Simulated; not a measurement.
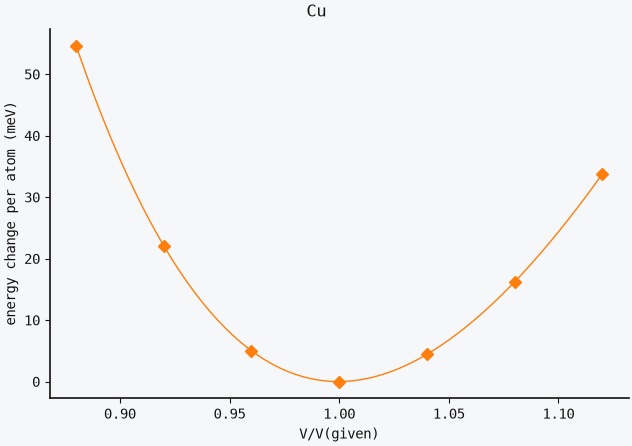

The figure shows the energy change per atom against V/V(given) for Cu, space group Fd-3m (No. 227).

Structure:
```cif
data_structure
_symmetry_space_group_name_H-M 'P 1'
_symmetry_Int_Tables_number 1
_cell_length_a 3.8312
_cell_length_b 3.8312
_cell_length_c 3.8312
_cell_angle_alpha 60.000
_cell_angle_beta 60.000
_cell_angle_gamma 60.000
_cell_volume 39.76
loop_
_atom_site_label
_atom_site_type_symbol
_atom_site_fract_x
_atom_site_fract_y
_atom_site_fract_z
_atom_site_occupancy
Cu1 Cu 0.12500 0.12500 0.12500 1
Cu2 Cu 0.87500 0.87500 0.87500 1
```

Method: plane-wave DFT, scalar-relativistic PAW made under PBE with cores redone for the functional, no dispersion; the given relaxed cell is scaled uniformly, energy at zero smearing counts from the unscaled cell, pressure at the given Fermi-Dirac smearing is positive in compression. Level: revPBE, no spin polarisation.

```csv
setting,value
wave cutoff,420 eV
smearing width,0.1 eV
k mesh,11×11×11
```

V(given) is 19.88 Å³/atom.

This calculation gives: equilibrium volume 19.87 Å³/atom and bulk modulus 47.4 GPa.

Now the level changes from revPBE to RPBE, each curve being scaled from that level's own relaxed cell. What happens?

The equilibrium volume rises from 19.87 to 20.17 Å³/atom (+1.5 %) and the bulk modulus falls from 47.4 to 44.8 GPa (−5.5 %).

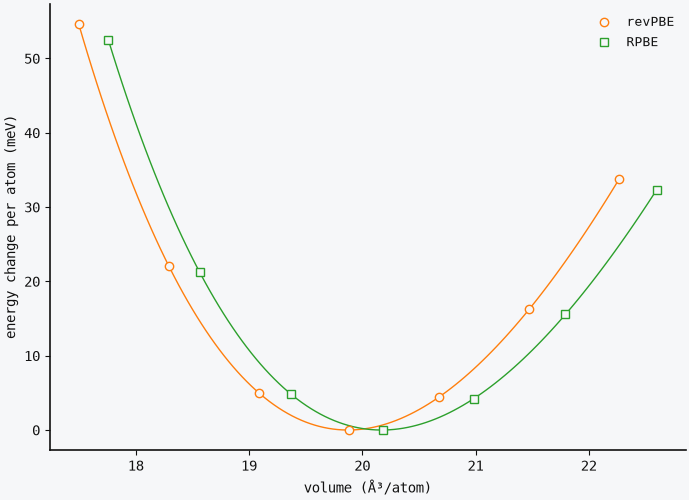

The two results together.

V0 and the bulk modulus come from third-order Birch–Murnaghan fits.

Wall time of the runs with 2 atoms in the input: revPBE equation of state (7 runs), 1.4 to 1.8 s each on 2 threads of Arm Neoverse V2; RPBE equation of state (7 runs), 1.2 to 1.9 s each on 2 threads of Intel Xeon Platinum 8375C (Ice Lake). Launch command of the longest: `dft run input.yaml --threads 2 --pin off --max-ram 5120MiB --backend cpu --events-out ev --progress --plain --runs-dir out`. This isn't a like-for-like benchmark. The hosts were shared, and the program was a development build.
